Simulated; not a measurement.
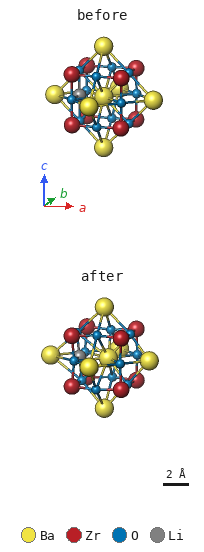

The structure of a defect cell of composition Ba₈Zr₈O₂₄Li before (top) and after (bottom) a relaxation, at one scale.

The picture is a ball-and-stick view of the atoms within 5.0 Å of the atom that moves most (axes of the cell of the calculation (origin shifted)), seen slightly off an axis.

The calculation used an electronic-structure code, DFT, PBEsol, PAW, plane waves.

The input:
```yaml
crystal:
  lattice:
    - [8.361961, 0.000000, 0.000000]
    - [0.000000, 8.361961, 0.000000]
    - [0.000000, 0.000000, 8.361961]
  atoms:
    - { symbol: Ba, position: [0.998370, 0.999808, 0.996000] }
    - { symbol: Ba, position: [0.002300, 0.996894, 0.503005] }
    - { symbol: Ba, position: [0.003404, 0.498315, 0.001032] }
    - { symbol: Ba, position: [0.999880, 0.499622, 0.494820], spin: 0.143 }
    - { symbol: Ba, position: [0.496739, 0.002137, 0.995710] }
    - { symbol: Ba, position: [0.501344, 0.996935, 0.495106] }
    - { symbol: Ba, position: [0.495293, 0.501994, 0.998629] }
    - { symbol: Ba, position: [0.498351, 0.498173, 0.502552], spin: 0.143 }
    - { symbol: Zr, position: [0.252558, 0.250923, 0.253234] }
    - { symbol: Zr, position: [0.249529, 0.252323, 0.753176] }
    - { symbol: Zr, position: [0.248955, 0.749405, 0.250906] }
    - { symbol: Zr, position: [0.248853, 0.749156, 0.749710] }
    - { symbol: Zr, position: [0.747149, 0.251588, 0.249285] }
    - { symbol: Zr, position: [0.752614, 0.247571, 0.745624] }
    - { symbol: Zr, position: [0.745667, 0.753821, 0.245349] }
    - { symbol: Zr, position: [0.748714, 0.750542, 0.750836] }
    - { symbol: O, position: [0.253057, 0.250650, 0.002914] }
    - { symbol: O, position: [0.248607, 0.249179, 0.504133], spin: 0.143 }
    - { symbol: O, position: [0.249248, 0.751116, 0.000242] }
    - { symbol: O, position: [0.246363, 0.748061, 0.502428], spin: 0.143 }
    - { symbol: O, position: [0.748564, 0.247474, 0.003668] }
    - { symbol: O, position: [0.752089, 0.248686, 0.499194] }
    - { symbol: O, position: [0.750702, 0.753919, 0.003230] }
    - { symbol: O, position: [0.753602, 0.748883, 0.500336] }
    - { symbol: O, position: [0.005445, 0.250028, 0.249419] }
    - { symbol: O, position: [0.006879, 0.246954, 0.753028] }
    - { symbol: O, position: [0.002482, 0.751536, 0.252598] }
    - { symbol: O, position: [0.000347, 0.752830, 0.748284] }
    - { symbol: O, position: [0.501255, 0.254262, 0.246661] }
    - { symbol: O, position: [0.498363, 0.250921, 0.746251] }
    - { symbol: O, position: [0.501871, 0.751202, 0.243611] }
    - { symbol: O, position: [0.503399, 0.747438, 0.749348] }
    - { symbol: O, position: [0.250650, 0.003205, 0.246206] }
    - { symbol: O, position: [0.249567, 0.004478, 0.751846] }
    - { symbol: O, position: [0.253337, 0.499932, 0.248824], spin: 0.143 }
    - { symbol: O, position: [0.246682, 0.502520, 0.746679], spin: 0.143 }
    - { symbol: O, position: [0.745216, 0.001561, 0.248351] }
    - { symbol: O, position: [0.748610, 0.999702, 0.747140] }
    - { symbol: O, position: [0.751120, 0.500148, 0.250231] }
    - { symbol: O, position: [0.750780, 0.500886, 0.751121] }
    - { symbol: Li, position: [0.250531, 0.500324, 0.502063], spin: 0.143 }
  symmetry: { detect: false }
kpoints:
  mp_grid: { grid: [1, 1, 1], shift: [0.25, 0.25, 0.25] }
hamiltonian:
  xc: pbesol
magnetization:
  spin_polarized: true
scf:
  occupations: { method: fermi_dirac, width: 0.01 }
relax:
  f_tol: 0.03
  max_steps: 80
  escape_saddle: false
  adjacent_minimum: "off"
output:
  forces: true
  eigenvalues: true
  populations: true
  write_density: true
  write_potential: true
  elf: true
  volumetric_format: npy
```

Run as
```bash
dft run in.yaml --threads 8 --pin off --max-ram 13300MiB --runs-dir r --events-out ev --progress --plain
```

What changed between the two?

Ba8 moves most: 0.37 Å along +a. By element the largest moves are Ba 0.37 Å, O 0.23 Å, Zr 0.07 Å, Li 0.03 Å. The cell doesn't change. Among the contacts that change: Ba4–Ba8 4.194 → 3.479 Å, Ba8–Li41 2.072 → 2.442 Å, Ba8–O36 2.932 → 3.282 Å, Ba4–Li41 2.097 → 2.442 Å. After 8 accepted moves (10 points after the start) the energy has fallen by 2.294 eV per cell of the calculation. The largest force component goes from 5 to 0.027 eV/Å. The line search rejected the trial steps at points 6, 8 of the run, counted from 0. The run took 120 s on 8 threads of Intel(R) Xeon(R) Platinum 8259CL CPU @ 2.50GHz, peak memory 1.7 GiB.

Limits of the set-up: the periodic images lie only 8.4 Å apart, so the values are limited by the cell's size.
